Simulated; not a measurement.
# What a change does: single-point calculation on Co

System: Co (P6/mmm, 3 atoms in the cell).
Method of run A: DFT, revPBE, plane waves (420 eV) with PAW, scalar-relativistic, spin-polarised.

Text and figures count atoms from 1; the logs count them from 0 in places.

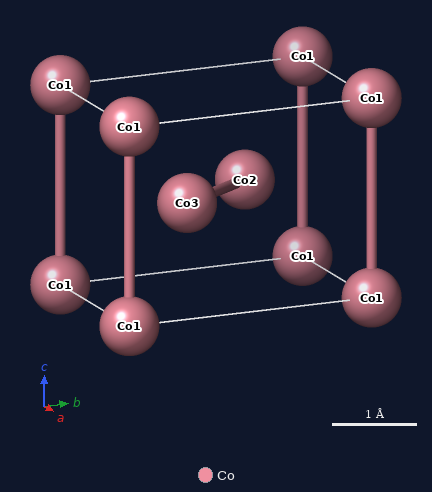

Fig. 1: The structure (ball-and-stick view of the cell of the calculation, seen slightly off an axis; atoms are numbered from 1 in the order of the input).

### Input file, run A
```yaml
crystal:
  lattice:
    - [3.935397944, 0.0, 0.0]
    - [-1.967698972, 3.4081545935, 0.0]
    - [0.0, 0.0, 2.4210705572]
  atoms:
    - { symbol: Co, position: [1.0, 1.0, 0.0], spin: 1.721 }
    - { symbol: Co, position: [0.3333333333, 0.6666666667, 0.5], spin: 1.771 }
    - { symbol: Co, position: [0.6666666667, 0.3333333333, 0.5], spin: 1.771 }
hamiltonian:
  xc: revpbe
  pseudopotentials:
    kind: paw
    paw:
      Co: "pseudopotentials/Co.paw"
basis:
  ecutwfc: 420
  fft_grid_basis: typed
kpoints:
  mp_grid: { grid: [10, 10, 14], shift: [0, 0, 0] }
magnetization:
  spin_polarized: true
scf:
  occupations: { method: fermi_dirac, width: 0.05 }
  lower_state_search: "off"
output:
  stress: true
```

Hardware: 2 threads of an Arm (aarch64) CPU, shared host.

### Output, shortened to warnings, some set-up lines, iterations and results (run A)
```
Basis set: ecut = 420 eV, 621 PW (Γ)
Symmetry: 24 space group operations
k-points: 112 of 1400
Initial density: superposition of atomic densities (chi_scale 0.1, normalization cell)
[...]
SCF iter   1: F=—  HF=-15388.391248 eV  |F-HF|=—  |Δ(HF+E_count)|=         —  Δρ=5.29e-2 (↑1.97e-2 ↓5.29e-2)  dr2=3.90e-1  dr2_m=3.28e-1  M=4.862 μB ∫|m|=4.957 μB  β_m=1.00  …
SCF iter   2: F=—  HF=-15388.468498 eV  |F-HF|=—  |Δ(HF+E_count)|=   7.72e-2  Δρ=4.02e-2 (↑8.30e-3 ↓4.02e-2)  dr2=5.04e-1  dr2_m=9.86e-2  M=4.833 μB ∫|m|=5.150 μB  β_m=0.30  …
SCF iter   3: F=—  HF=-15388.651603 eV  |F-HF|=—  |Δ(HF+E_count)|=   1.83e-1  Δρ=7.65e-2 (↑2.51e-2 ↓7.65e-2)  dr2=2.91e0  dr2_m=2.25e-1  M=4.817 μB ∫|m|=5.171 μB  β_m=0.30  …
SCF iter   4: F=—  HF=-15388.575707 eV  |F-HF|=—  |Δ(HF+E_count)|=   7.59e-2  Δρ=1.18e-2 (↑1.07e-2 ↓1.18e-2)  dr2=1.53e-2  dr2_m=3.29e-2  M=4.861 μB ∫|m|=5.236 μB  β_m=0.30  …
SCF iter   5: F=—  HF=-15388.604068 eV  |F-HF|=—  |Δ(HF+E_count)|=   2.84e-2  Δρ=1.68e-2 (↑9.82e-3 ↓1.68e-2)  dr2=4.73e-2  dr2_m=4.25e-2  M=4.874 μB ∫|m|=5.268 μB  β_m=0.30  …
[... 15 lines ...]
SCF iter  21: F=—  HF=-15388.639669 eV  |F-HF|=—  |Δ(HF+E_count)|=   1.87e-6  Δρ=3.47e-5 (↑6.65e-6 ↓3.47e-5)  dr2=3.06e-7  dr2_m=9.47e-8  M=4.926 μB ∫|m|=5.410 μB  β_m=0.40  …
SCF iter  22: F=—  HF=-15388.639669 eV  |F-HF|=—  |Δ(HF+E_count)|=   8.56e-9  Δρ=3.31e-5 (↑7.07e-6 ↓3.31e-5)  dr2=3.20e-7  dr2_m=8.02e-8  M=4.926 μB ∫|m|=5.410 μB  β_m=0.63  …
SCF iter  23: F=—  HF=-15388.639669 eV  |F-HF|=—  |Δ(HF+E_count)|=   2.94e-9  Δρ=2.01e-5 (↑2.64e-6 ↓2.01e-5)  dr2=1.40e-7  dr2_m=2.42e-8  M=4.926 μB ∫|m|=5.410 μB  β_m=0.71  …
SCF iter  24: F=-15388.639669 eV  HF=-15388.639669 eV  |F-HF|=6.99e-9  |Δ(HF+E_count)|=   5.42e-9  Δρ=4.92e-6 (↑6.66e-7 ↓4.92e-6)  dr2=7.69e-9  dr2_m=1.81e-9  M=4.926 μB …
SCF 1 converged in 24 iterations: F = -15388.639669 eV  dr2 = 7.69e-9
SCF converged after 24 iterations
Magnetization: 4.9263 μB (27.9632 up, 23.0368 down)
Absolute magnetization: 5.4120 μB (∫|ρ↑−ρ↓|, with the PAW one-centre terms)
Spin contamination: 0.0876 ħ² per cell (⟨S²⟩ above its minimum at these occupations)
Per-site moments (μB) at R_I (Å): [(1.675531938016942, 0.9986916048450001), (1.7346293212470028, 0.9372425132131942), (1.7346293212470025, 0.9372425132131942)]
Free energy (F): -15388.639669 eV
Harris-Foulkes:  -15388.639669 eV  (|F-HF|=6.99e-9)
Internal energy: -15388.621198 eV  (E = F + TS)
E sigma→0 (E₀):  -15388.630434 eV
Entropy (-TS):   -0.018471 eV (-6.157 meV/atom)
Fermi energy:    18.965442 eV
--- Per-component energies (eV) ---
  E_band       = -726.186895
  E_kinetic    = 1361.784150
  E_local      = -8515.511080  (includes V_loc(G=0)·N_el)
  E_nonlocal   = 1362.515820
  E_hartree    = 3573.921816
  E_xc         = -477.621177
  E_vxc        = -615.685378  (∫ρ·V_xc dr)
  E_paw        = -4557.291974  (= ΣΔE_a)
  E_vpaw       = -1467.133754  (= ΣTr[D̂ρ^β])
  E_aug_tail   = 0.000230  (compensation charges beyond the density's cutoff)
  E_ewald      = -8136.320122
  E_core_change = -0.098862  (= ΣΔE_core)
  E_smearing   = -0.018471  (= −TS)
  E_closure    = 0.000000  (closes the sum)
  Σ components = -15388.639669   (vs F -15388.639669, Δ=0.00e0)
--- Stress (GPa, compression-positive) ---
        8.824403       0.000000      -0.000000
        0.000000       8.824403      -0.000000
       -0.000000      -0.000000       8.662664
  P = ⅓ Tr σ = 8.7705 GPa (87.705 kbar)
```

The input of run B differs as follows (lines with − go, lines with + come):
```diff
-    - [3.935397944, 0.0, 0.0]
-    - [-1.967698972, 3.4081545935, 0.0]
-    - [0.0, 0.0, 2.4210705572]
+    - [3.8799624198, 0.0, 0.0]
+    - [-1.9399812099, 3.3601460212, 0.0]
+    - [0.0, 0.0, 2.3869664291]
```

How does run B compare with run A?

With the same functional and potentials, run B lies 39.4 meV per atom higher. The net moment of the cell goes from 4.93 to 4.83 μB. The pressure goes from 8.77 to 19.70 GPa. The volume per atom goes from 10.82 to 10.37 Å³. The cell is scaled evenly with the atoms at fixed fractional positions, so −ΔP/Δ ln V estimates the bulk modulus midway between the two volumes: about 260 GPa. The SCF takes 26 iterations against 24. The plane waves at Γ go from 621 to 619.

### Output, shortened to warnings, some set-up lines, iterations and results (run B)
```
Basis set: ecut = 420 eV, 619 PW (Γ)
Symmetry: 24 space group operations
k-points: 112 of 1400
Initial density: superposition of atomic densities (chi_scale 0.1, normalization cell)
[...]
SCF iter   1: F=—  HF=-15388.303085 eV  |F-HF|=—  |Δ(HF+E_count)|=         —  Δρ=5.40e-2 (↑1.87e-2 ↓5.40e-2)  dr2=4.82e-1  dr2_m=2.84e-1  M=4.794 μB ∫|m|=4.879 μB  β_m=1.00  …
SCF iter   2: F=—  HF=-15388.378191 eV  |F-HF|=—  |Δ(HF+E_count)|=   7.51e-2  Δρ=3.95e-2 (↑8.25e-3 ↓3.95e-2)  dr2=4.91e-1  dr2_m=8.26e-2  M=4.736 μB ∫|m|=5.034 μB  β_m=0.30  …
SCF iter   3: F=—  HF=-15388.580624 eV  |F-HF|=—  |Δ(HF+E_count)|=   2.02e-1  Δρ=8.63e-2 (↑2.97e-2 ↓8.63e-2)  dr2=3.63e0  dr2_m=2.57e-1  M=4.743 μB ∫|m|=5.071 μB  β_m=0.30  …
SCF iter   4: F=—  HF=-15388.462714 eV  |F-HF|=—  |Δ(HF+E_count)|=   1.18e-1  Δρ=1.13e-2 (↑1.13e-2 ↓1.12e-2)  dr2=1.86e-2  dr2_m=3.08e-2  M=4.775 μB ∫|m|=5.124 μB  β_m=0.30  …
SCF iter   5: F=—  HF=-15388.489222 eV  |F-HF|=—  |Δ(HF+E_count)|=   2.65e-2  Δρ=1.88e-2 (↑9.08e-3 ↓1.88e-2)  dr2=6.12e-2  dr2_m=4.47e-2  M=4.781 μB ∫|m|=5.146 μB  β_m=0.30  …
[... 17 lines ...]
SCF iter  23: F=—  HF=-15388.521426 eV  |F-HF|=—  |Δ(HF+E_count)|=   1.10e-5  Δρ=1.34e-4 (↑1.34e-4 ↓1.00e-4)  dr2=4.91e-7  dr2_m=3.81e-6  M=4.829 μB ∫|m|=5.276 μB  β_m=0.57  …
SCF iter  24: F=—  HF=-15388.521427 eV  |F-HF|=—  |Δ(HF+E_count)|=   7.90e-7  Δρ=4.94e-5 (↑3.47e-5 ↓4.94e-5)  dr2=1.04e-6  dr2_m=1.65e-7  M=4.830 μB ∫|m|=5.277 μB  β_m=0.52  …
SCF iter  25: F=—  HF=-15388.521427 eV  |F-HF|=—  |Δ(HF+E_count)|=   4.29e-8  Δρ=3.79e-5 (↑2.30e-5 ↓3.79e-5)  dr2=6.77e-7  dr2_m=6.64e-8  M=4.830 μB ∫|m|=5.277 μB  β_m=0.41  …
SCF iter  26: F=-15388.521427 eV  HF=-15388.521427 eV  |F-HF|=7.42e-8  |Δ(HF+E_count)|=   7.37e-8  Δρ=1.69e-5 (↑2.37e-6 ↓1.69e-5)  dr2=8.54e-8  dr2_m=2.24e-8  M=4.830 μB …
SCF 1 converged in 26 iterations: F = -15388.521427 eV  dr2 = 8.54e-8
SCF converged after 26 iterations
Magnetization: 4.8296 μB (27.9148 up, 23.0852 down)
Absolute magnetization: 5.2785 μB (∫|ρ↑−ρ↓|, with the PAW one-centre terms)
Spin contamination: 0.0789 ħ² per cell (⟨S²⟩ above its minimum at these occupations)
Per-site moments (μB) at R_I (Å): [(1.6256281934474908, 0.9846236520037501), (1.700960473553963, 0.9240401558404148), (1.7009604735539623, 0.9240401558404148)]
Free energy (F): -15388.521427 eV
Harris-Foulkes:  -15388.521427 eV  (|F-HF|=7.42e-8)
Internal energy: -15388.503941 eV  (E = F + TS)
E sigma→0 (E₀):  -15388.512684 eV
Entropy (-TS):   -0.017486 eV (-5.829 meV/atom)
Fermi energy:    19.950910 eV
--- Per-component energies (eV) ---
  E_band       = -679.275031
  E_kinetic    = 1366.005831
  E_local      = -8333.109097  (includes V_loc(G=0)·N_el)
  E_nonlocal   = 1362.494104
  E_hartree    = 3505.709555
  E_xc         = -479.072195
  E_vxc        = -617.697568  (∫ρ·V_xc dr)
  E_paw        = -4557.864575  (= ΣΔE_a)
  E_vpaw       = -1468.385220  (= ΣTr[D̂ρ^β])
  E_aug_tail   = 0.000271  (compensation charges beyond the density's cutoff)
  E_ewald      = -8252.568972
  E_core_change = -0.098862  (= ΣΔE_core)
  E_smearing   = -0.017486  (= −TS)
  E_closure    = 0.000000  (closes the sum)
  Σ components = -15388.521427   (vs F -15388.521427, Δ=0.00e0)
--- Stress (GPa, compression-positive) ---
       20.098388       0.000000      -0.000000
        0.000000      20.098388      -0.000000
       -0.000000      -0.000000      18.896606
  P = ⅓ Tr σ = 19.6978 GPa (196.978 kbar)
```

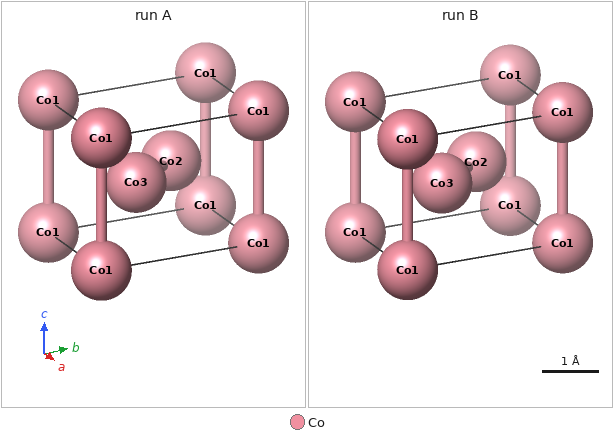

Fig. 2: The two input geometries at one scale (ball-and-stick view of the cell of the calculation, seen slightly off an axis). The atoms keep their places relative to the cell (all moves are under 0.005 Å). The volume changes by −4.2 %, with a = b 3.935 → 3.880 Å (−1.4 %), c 2.421 → 2.387 Å (−1.4 %). Among the contacts that change: Co1–Co1 2.421 → 2.387 Å, Co2–Co3 2.272 → 2.240 Å.

### The two runs side by side

```csv
quantity,run A,run B
outcome,converged,converged
free energy per atom (eV),−5129.5466,−5129.5071
"energy per atom, smearing taken to zero (eV)",−5129.5435,−5129.5042
net moment of the cell (μB),4.93,4.83
absolute moment of the cell (μB),5.41,5.28
pressure (GPa),8.77,19.70
volume per atom (Å³),10.82,10.37
SCF iterations,24,26
irreducible k-points,112,112
plane waves at Γ,621,619
wall time (shared host),18 s,17 s
```

For run A: The cell is under a pressure of 8.8 GPa at this level, so it is not at its volume of zero pressure. For run B: The cell is under a pressure of 19.7 GPa at this level, so it is not at its volume of zero pressure.
